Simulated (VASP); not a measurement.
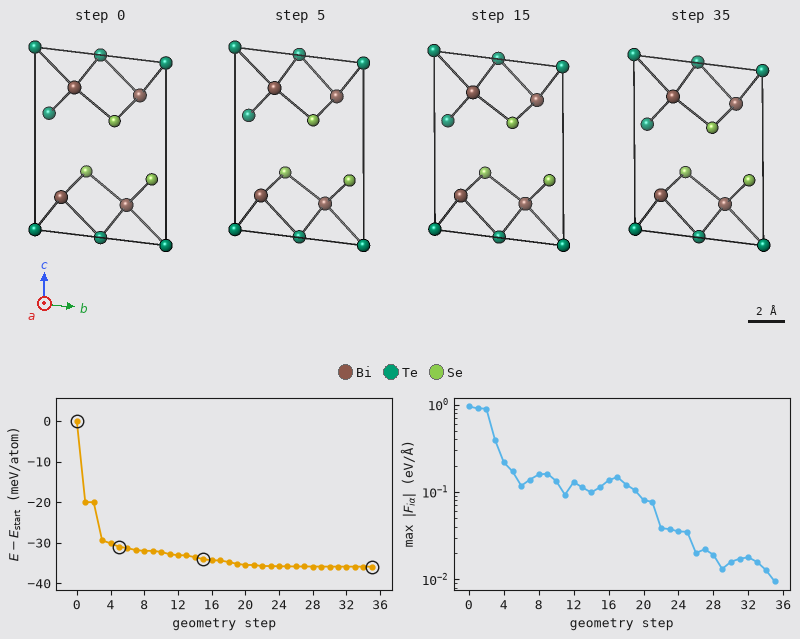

Frames of a relaxation of crystalline Bi4Te3Se3 (a generated structure, set up in Cm), marked on the history of the run. A ball-and-stick model of the cell of the calculation, seen along the a axis.

The run lets cell and atoms move.

These are results of Kohn-Sham DFT of a periodic cell, PBEsol, VASP PAW PBE potentials, recommended in VASP 6.6.1, not measurements.

Input file:
```
PREC = Accurate
ENCUT = 600
EDIFF = 1E-6
ISMEAR = 0
SIGMA = 0.02
LREAL = F
LASPH = T
NELM = 80
ALGO = Normal
ISIF = 3
LWAVE = F
LCHARG = F
GGA = PS
IBRION = 2
NSW = 40
EDIFFG = -0.01
```

Launched with:
```bash
cat potpaw_PBE.64/Bi_d/POTCAR potpaw_PBE.64/Te/POTCAR potpaw_PBE.64/Se/POTCAR > POTCAR
mpirun -np 1 vasp_std > vasp.out
```

What happens along the run?

Answer. The largest move relative to the cell is that of a Te atom, 0.33 Å roughly along [−1 0 −2]. Largest moves by element: Te 0.33 Å, Bi 0.20 Å, Se 0.13 Å. The drawn cell changes as follows: a 4.321 → 4.301 Å (−0.5 %), b 7.485 → 7.348 Å (−1.8 %), c 10.583 → 10.141 Å (−4.2 %), α 96.8° → 97.3°, β 101.8° → 102.2°; the volume changes by −6.7 %. Near-neighbour distances that change, for instance: Se–Te 3.922 → 3.478 Å, Bi–Se 2.975 → 2.843 Å, Bi–Se 2.975 → 2.880 Å, Bi–Te 2.975 → 3.055 Å. Among the angles between lasting bonds that change: Te–Bi–Se 174.2° → 170.1°, Te–Bi–Se 174.2° → 170.5°, Bi–Te–Bi 95.2° → 98.8°. The space group stays Cm (No. 8). Over 35 geometry steps the energy falls by 35.9 meV per atom. The largest force component goes from 0.95 to 0.0095 eV/Å. The pressure goes from −1.62 to −0.01 GPa. From step 0 to 5: a Te atom moves most (0.12 Å), volume −2.6 %, energy −30.9 meV per atom. From step 5 to 15: a Te atom moves most (0.16 Å), volume −1.9 %, energy −3.1 meV per atom. From step 15 to 35: a Se atom moves most (0.13 Å), volume −2.3 %, energy −1.9 meV per atom.

Time and hardware: the PBEsol cell relaxation behind this (10 atoms in its input) took 52 min of wall time on one MPI rank of Intel Xeon 6975P-C (Granite Rapids). The host was shared with other jobs.
